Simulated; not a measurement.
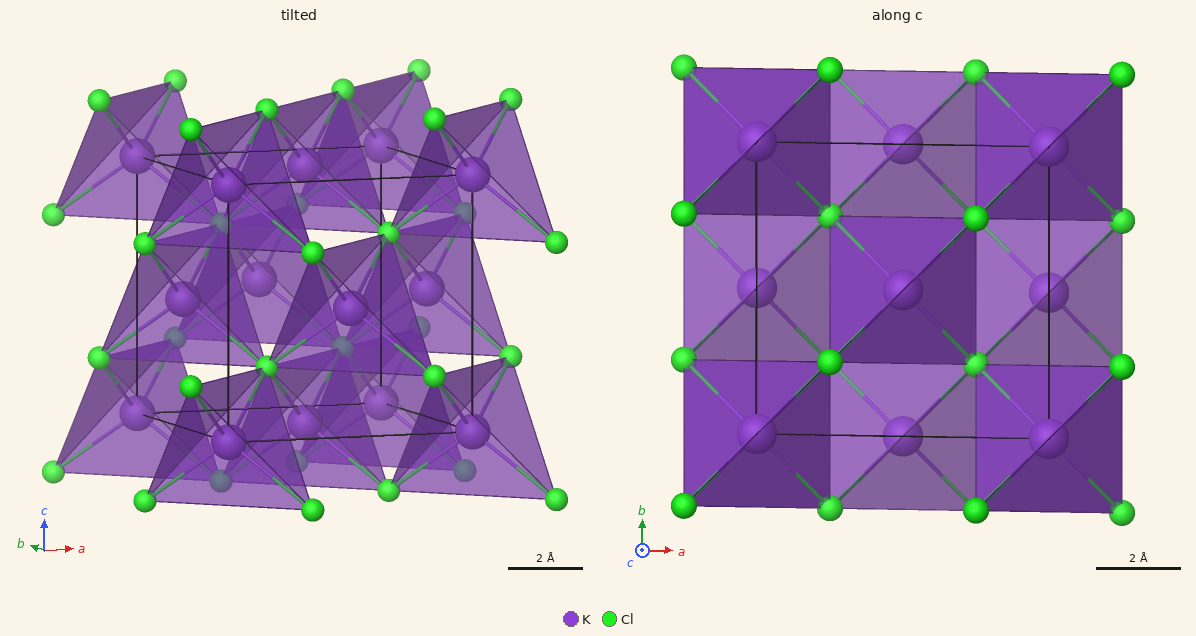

The crystal in a polyhedral representation, seen slightly off an axis and along the c axis. Atoms at the boundary of the drawn cell (a repeat of the simulation cell) (the box) are drawn once for each face, edge or corner they touch. A few atoms beyond the faces are included.

KCl, a = 7.015 Å, b = 7.015 Å, c = 7.015 Å, α = 90.00°, β = 90.00°, γ = 90.94°. Strictly the space group is Imm2 (No. 44, within 0.01 Å). It is a distorted form of a face-centred cubic structure, space group F-43m (No. 216) within 0.25 Å: zinc blende (sphalerite type). Origin of the cell: a structure type filled with these elements by a generator (whether the compound takes this form wasn't checked). The cell was then strained or its atoms displaced on purpose. It was run through an electronic-structure code as a DFT input.

This one geometry was computed with an electronic-structure code (DFT, plane waves, PAW) at three levels of theory: r2SCAN, PBE and HSE06. It was relaxed with r2SCAN and then strained.

Question: How does the band gap change with the level of theory?

Answer: PBE: a gap of 4.76 eV, indirect; r2SCAN: a gap of 5.34 eV, indirect; HSE06: a gap of 6.01 eV, indirect.

Question: Collect the results in a table.

Answer:
| level | cutoff (eV) | k-mesh of the run's cell | gap (eV) | pressure (GPa) |
| --- | --- | --- | --- | --- |
| r2SCAN | 500 | 6×6×6 | 5.34 | 0.0 |
| PBE | 420 | 6×6×6 | 4.76 | 0.3 |
| HSE06 | 420 | 4×4×4 | 6.01 | 0.1 |

Gaps are taken on the k-mesh, the band path or extra points of each run.

Wall time of the runs with 2 atoms in the input: PBE single point, 2.2 s; r2SCAN single point, 5.5 s; HSE06 single point, 32 s. They ran on 4 threads (processor not recorded). Each time covers all that its run computed. The program was a development build.
